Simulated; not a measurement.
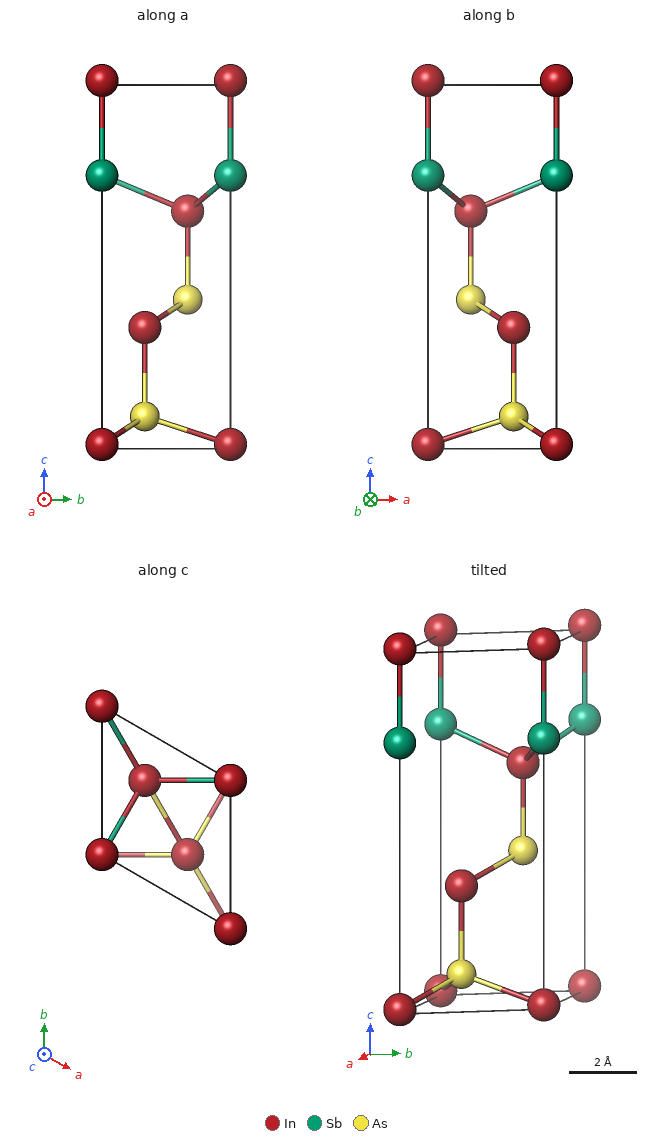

Drawn in the ball-and-stick manner and seen along the a axis, along the b axis, along the c axis and slightly off an axis. The parallelepiped is the conventional unit cell.

Lattice parameters: a = 4.4810 Å, b = 4.4810 Å, c = 10.9911 Å, α = 90.000°, β = 90.000°, γ = 120.000°.

Write down what is shown as a CIF in P1 with every atom of the cell, with free fractional coordinates to two decimals.

Answer.
```cif
data_structure
_symmetry_space_group_name_H-M 'P 1'
_symmetry_Int_Tables_number 1
_cell_length_a 4.4810
_cell_length_b 4.4810
_cell_length_c 10.9911
_cell_angle_alpha 90.000
_cell_angle_beta 90.000
_cell_angle_gamma 120.000
_cell_volume 191.13
loop_
_atom_site_label
_atom_site_type_symbol
_atom_site_fract_x
_atom_site_fract_y
_atom_site_fract_z
_atom_site_occupancy
In1 In 0.00 0.00 0.01 1
In2 In 0.6667 0.3333 0.33 1
In3 In 0.3333 0.6667 0.65 1
Sb1 Sb 0.00 0.00 0.75 1
As1 As 0.6667 0.3333 0.09 1
As2 As 0.3333 0.6667 0.41 1
```

Starting structure: a structure type filled with these elements by a generator (whether the compound takes this form wasn't checked). Earlier steps of the study, as a rule a relaxation of our own, may have changed the cell and positions, so they can lie some per cent off the listed ones. It was run through an electronic-structure code as a DFT input.

Timing: the PBE single point behind this (12 atoms in its input) needed 40 s (wall time) on one thread of Intel Xeon 6975P-C (Granite Rapids), with a peak memory of 1 GiB. Command: `dft run input.yaml --threads 1 --pin off --max-ram 2560MiB --backend cpu --events-out ev --progress --plain --runs-dir out`. The host was shared, and the program was a development build.
